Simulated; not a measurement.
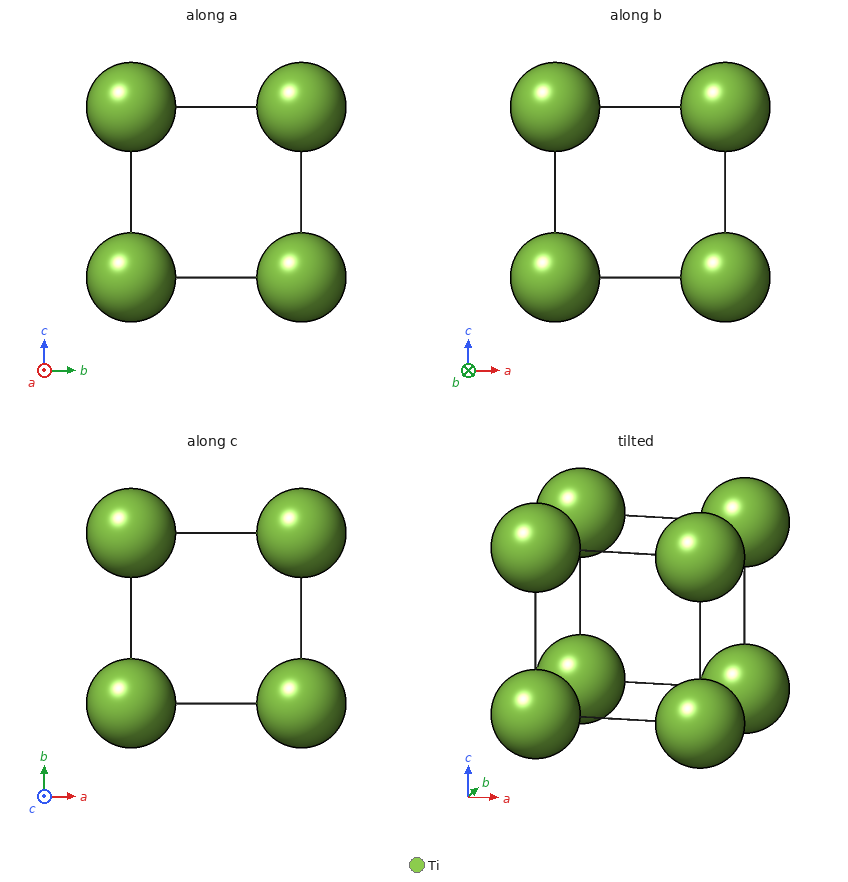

An orthographic spheres-only view of the structure, along the a axis, along the b axis, along the c axis and slightly off an axis. The lines enclose the conventional unit cell; boundary atoms appear with their images.

Lattice parameters: a = 2.6547 Å, b = 2.6547 Å, c = 2.6547 Å, α = 90.000°, β = 90.000°, γ = 90.000°.

Q: Set out the cell and atoms as a CIF with its space group and independent sites.

A:
```cif
data_structure
_symmetry_space_group_name_H-M 'P m -3 m'
_symmetry_Int_Tables_number 221
_cell_length_a 2.6547
_cell_length_b 2.6547
_cell_length_c 2.6547
_cell_angle_alpha 90.000
_cell_angle_beta 90.000
_cell_angle_gamma 90.000
_cell_volume 18.71
loop_
_atom_site_label
_atom_site_type_symbol
_atom_site_symmetry_multiplicity
_atom_site_Wyckoff_symbol
_atom_site_fract_x
_atom_site_fract_y
_atom_site_fract_z
_atom_site_occupancy
Ti1 Ti 1 a 0.0000 0.0000 0.0000 1
```

Its origin is a structure type filled with this element by a generator (whether the element takes this form wasn't checked). Earlier steps of the study may have refined or changed the cell and positions. It was run through an electronic-structure code as a DFT input.

At this level of theory the cell isn't at rest (stretched, at -9 GPa), so its distances can differ from those at equilibrium, the more so the softer the solid.

Time and hardware: the run behind this needed 0.88 s on 2 threads (processor not recorded). The program was a development build.
